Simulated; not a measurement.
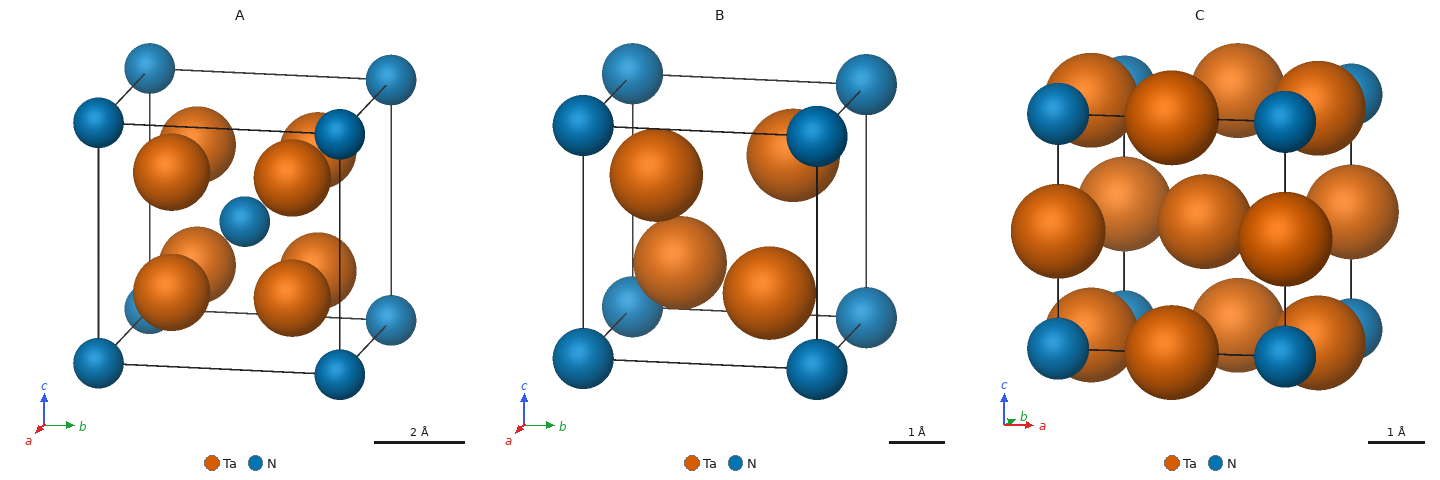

Three structures of Ta₄N, each relaxed to rest (conventional cells in solid outline, small ones repeated, each panel with its own scale). Method: DFT PBE, scalar-relativistic, plane waves, PAW, without spin polarisation.

Question: Give the type and space group of each panel.

Answer: A: 10 atoms a cell on a body-centred cubic lattice, Im-3m; B: 5 atoms a cell on a primitive cubic lattice, P-43m; C: 5 atoms a cell on a primitive cubic lattice, Pm-3m.

Question: Which of these is lowest in energy, and how far above it do the others lie?

Answer: C, then B (+315 meV/atom) and A (+1003 meV/atom), energies at zero smearing.

Question: Collect the results in a table.

Answer:
| panel | structure | E − E(lowest) (meV/atom) | volume (Å³/atom) | gap (eV) |
| --- | --- | --- | --- | --- |
| C | Pm-3m | 0 | 15.8 | metal |
| B | P-43m | 315 | 17.1 | metal |
| A | Im-3m | 1003 | 16.6 | metal |

Some of these may be structure types tried for this composition rather than known phases, and the most stable form need not be among them. Gaps are taken on the k-mesh, the band path or extra points of each run.

Cost: 3 timed runs behind this (PBE cell relaxation; inputs of 5 atoms) took 16 to 43 s of wall time each, on one thread of Intel Xeon Platinum 8259CL (Skylake/Cascade Lake). Launch command: `dft run input.yaml --threads 1 --pin off --max-ram 2560MiB --backend cpu --events-out ev --progress --plain --runs-dir out`. The hosts were shared with other jobs. The program was a development build.
